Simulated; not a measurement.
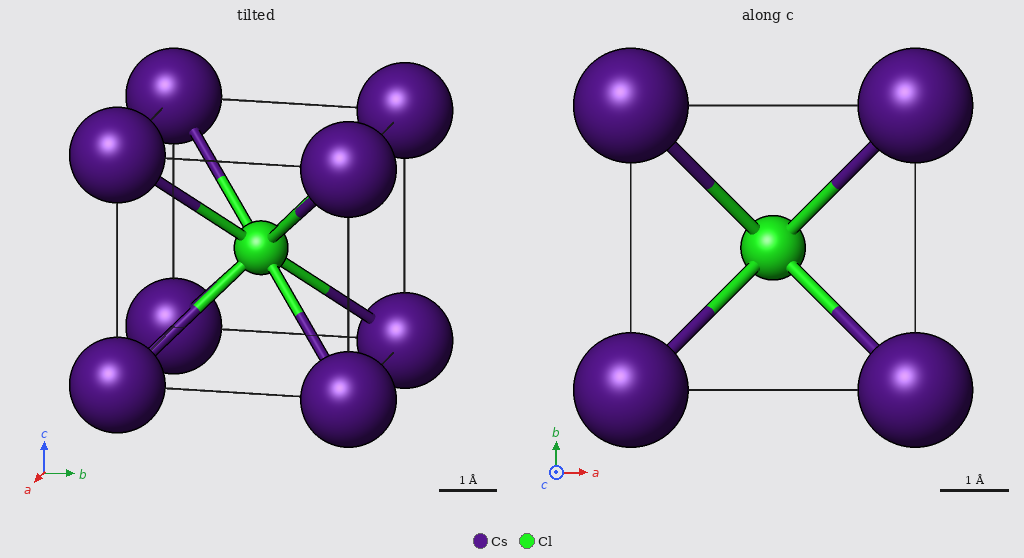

Structure drawing (ball-and-stick), viewed slightly off an axis and along the c axis. The conventional unit cell is drawn as a box. Cell: a = 4.19 Å, b = 4.19 Å, c = 4.19 Å, α = 90.00°, β = 90.00°, γ = 90.00°.

This is a generated cell, made by putting these elements into a known structure type (the compound may or may not exist in this form), not relaxed. An electronic-structure calculation with the program was run on it.

Q: Describe the crystal.

A: This is CsCl. Space group Pm-3m (No. 221), lattice primitive cubic. Prototype: caesium chloride (CsCl, B2) type. Counting shared atoms by their share gives 1 Cs, 1 Cl, or 2 atoms. Cs sits among eight Cl in a cubic arrangement at about 3.6 Å. Each Cl has eight Cs in a cubic arrangement at about 3.6 Å. The bonds build a three-dimensional framework.

Calculation details: DFT, PAW plane waves, PBE; a cutoff energy of 420 eV, a 6×6×6 grid in reciprocal space, Fermi-Dirac smearing of 0.1 eV, no spin polarisation.

Q: How large a gap does the method give, if there is one?

A: An insulator at this level, with a gap of 5.05 eV on the k-mesh.

Q: What does a Bader analysis give?

A: Cs +0.84 e; Cl -0.84 e.

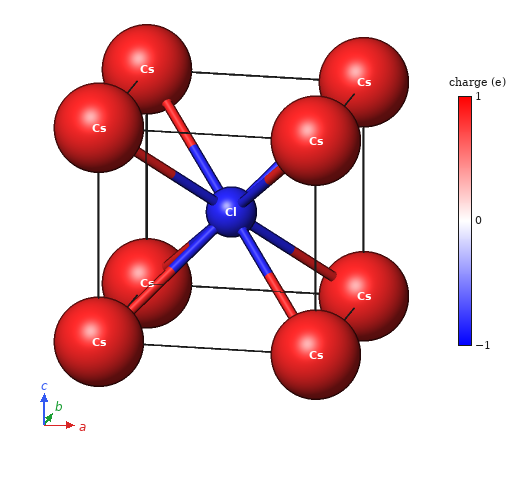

The atoms coloured by those charges. The run's cell of 2 atoms is drawn.

Q: Are forces and stress small enough to call this relaxed?

A: Yes. All forces vanish to within 0.01 eV/Å. The pressure is 0.2 GPa, so the cell would expand.

The run behind this (2 atoms in its input) took 8.5 s of wall time on one thread (processor not recorded). The program was a development build.
